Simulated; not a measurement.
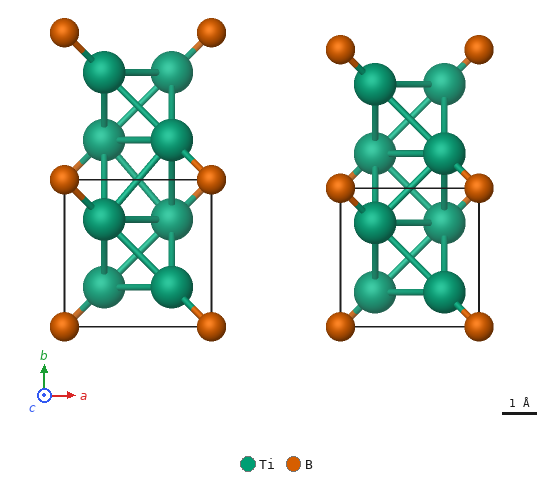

Two geometries of crystalline Ti$_{4}$B (a generated structure, set up in P-43m) (coarse preliminary run), drawn at one scale. One is the start of a relaxation, the other its converged end. Style: ball-and-stick. Shown: the cell of the calculation, repeated 1 × 2 × 1 with one cell outlined, along the c axis.

Theory: DFT PBE, scalar-relativistic, plane waves, PAW. Set-up: plane-wave cutoff 420 eV; k-point mesh 4 × 4 × 4; occupations gaussian; smearing width 0.1 eV; no spin polarisation; cell and atoms relaxed; force threshold 0.04 eV/Å; at most 70 steps.

Which one is relaxed?

The left one is the relaxed one. Over 5 accepted moves (6 points after the start) the energy falls by 2.578 eV per cell of the calculation. The largest force component goes from 3 to 0.00047 eV/Å. The pressure goes from 36.18 to 0.28 GPa. The SCF was repeated once at an unchanged geometry on a basis and grid sized afresh for the cell, which shifted the energy by 10.6 meV per cell of the calculation at most. The largest moves relative to the cell, 0.15 Å, are those of Ti atoms. B stays in place. Cell: a = b = c 4.135 → 4.388 Å (+6.1 %). Volume +19.5 %. Some distances before and after: Ti–Ti 2.924 → 3.349 Å, B–Ti 1.791 → 2.051 Å, Ti–Ti 2.924 → 3.113 Å, Ti–Ti 2.924 → 2.857 Å. The space group stays P-43m (No. 215). The run took 24 s on 1 thread of Intel(R) Xeon(R) Processor @ 2.70GHz (shared host), peak memory 0.34 GiB.

Limits of the set-up: the k-point mesh may be coarse for a cell with partly filled bands.
